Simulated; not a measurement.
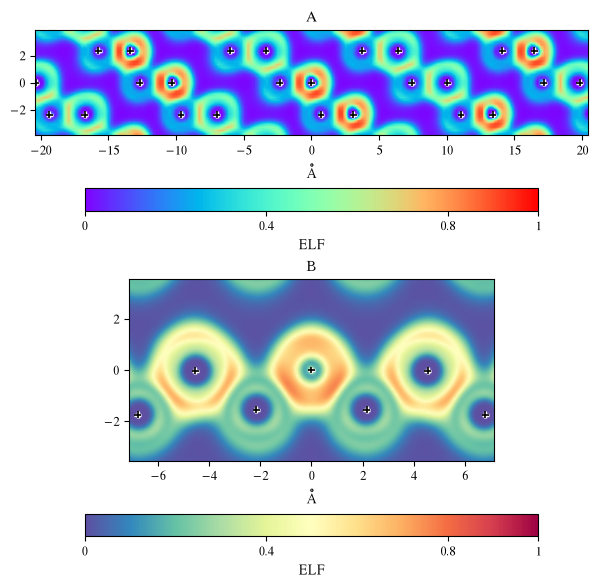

The electron localisation function of 2 systems, each on a plane through atoms (crosses mark nuclei in the plane).

These are results of DFT, r2SCAN, plane waves, PAW, not measurements.

System 1: Ga₂SbP, the (110) plane of the conventional cell. Space group R3m; started from the ordered alloy on zincblende lattice prototype, which need not be the ambient phase.

System 2: In₃Sb₂As, the (100) plane of the conventional cell. Space group Imm2; started from the ordered alloy on zincblende lattice prototype, which need not be the ambient phase.

```yaml
crystal:
  lattice:
    - [4.53475, 0.00000, 0.00000]
    - [0.00000, 13.59989, 0.00000]
    - [0.00000, 0.00000, 6.39758]
  atoms:
    - { symbol: As, position: [0.00000, 0.00000, 0.00235] }
    - { symbol: As, position: [0.50000, 0.50000, 0.50235] }
    - { symbol: In, position: [0.50000, 0.00000, 0.23000] }
    - { symbol: In, position: [0.00000, 0.50000, 0.73000] }
    - { symbol: Sb, position: [0.50000, 0.83431, 0.49860] }
    - { symbol: Sb, position: [0.00000, 0.33431, 0.99860] }
    - { symbol: In, position: [0.50000, 0.34179, 0.26022] }
    - { symbol: In, position: [0.00000, 0.84179, 0.76022] }
    - { symbol: Sb, position: [0.50000, 0.16569, 0.49860] }
    - { symbol: Sb, position: [0.00000, 0.66569, 0.99860] }
    - { symbol: In, position: [0.50000, 0.65821, 0.26022] }
    - { symbol: In, position: [0.00000, 0.15821, 0.76022] }
```

**Match each panel to its system.**

Panel A is system 1, Ga₂SbP: the plane holds P, Sb and Ga. Ga–P (2.35 Å): the ELF peaks at about 0.90 in the valence shell of P, 0.8 Å from its nucleus, and is about 0.75 at the midpoint. Panel B is system 2, In₃Sb₂As: the plane holds As, In and Sb. In–As (2.65 Å): the ELF peaks at about 0.75 between the atoms, as expected for localised, covalent bonding.

Wall-clock times: r2SCAN single point (8 atoms), 61 s on 4 threads of Arm Neoverse V1; r2SCAN relaxation (6 atoms), 2.2 min on 4 threads of Arm Neoverse V2. Launch command: `dft run input.yaml --threads 4 --pin off --max-ram 6451MiB --backend cpu --events-out ev --progress --plain --runs-dir out`. The times give a sense of scale, and aren't a controlled comparison. The hosts were shared with other jobs. The program was a development build.
